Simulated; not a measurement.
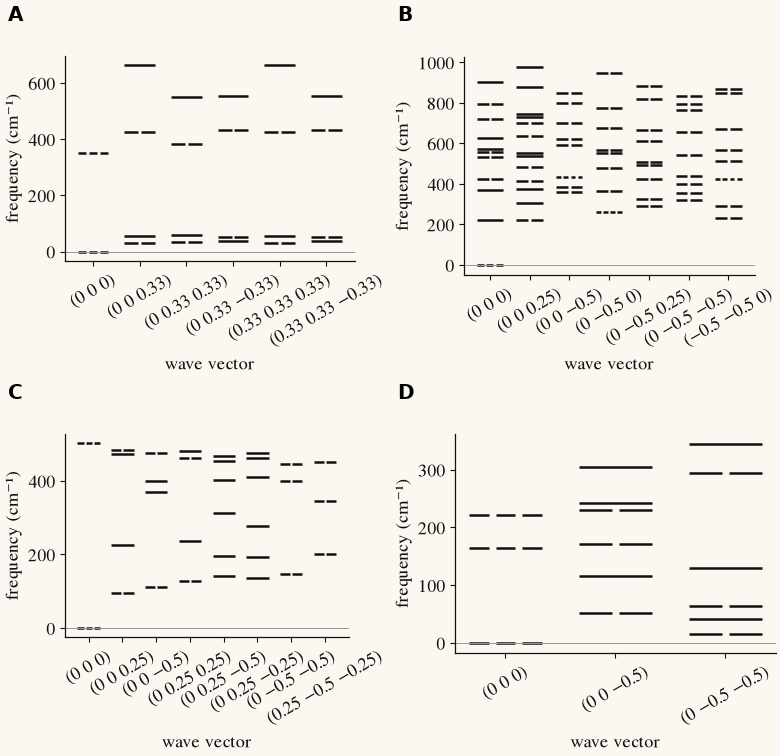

Each panel shows the phonon frequencies at several wave vectors (in fractions of the reciprocal vectors of the given cell) for one of these solids: CsH, Fm-3m (No. 225), 33.3 Å³/atom; HgF₂, Fm-3m (No. 225), 15.0 Å³/atom; Si, Fd-3m (No. 227), 20.5 Å³/atom; SiO₂, P4_2/mnm (No. 136), 8.0 Å³/atom.

How it was computed, with an electronic-structure code: harmonic phonon frequencies at the irreducible points of a q mesh with atoms at rest in the given cell, q in fractions of the reciprocal cell vectors, no long-range term at q = 0, imaginary frequencies are negative, the first points where there are many; plane waves with PAW datasets. Level: PBE, no spin polarisation.

Which panel belongs to which solid?

A is CsH (modes from 0.0 to 664.0 cm⁻¹); B is SiO₂ (modes from 0.0 to 976.1 cm⁻¹); C is Si (modes from 0.0 to 502.9 cm⁻¹); D is HgF₂ (modes from 0.0 to 345.2 cm⁻¹).

For HgF₂, limits of the calculation: vibrations at or below zero.

For Si, limits of the calculation: a crossing between the sampled k points may be missed; response not fully shown to be converged on the k mesh.

Time and hardware: 4 timed runs behind this (PBE phonon) took 65 s to 7.2 min of wall time each, on one thread of various Arm Neoverse and Intel Xeon processors. Launch command of the longest: `dft run input.yaml --threads 1 --pin off --max-ram 2048MiB --backend cpu --events-out ev --progress --plain --runs-dir out`. The hosts were shared, and the program was a development build.
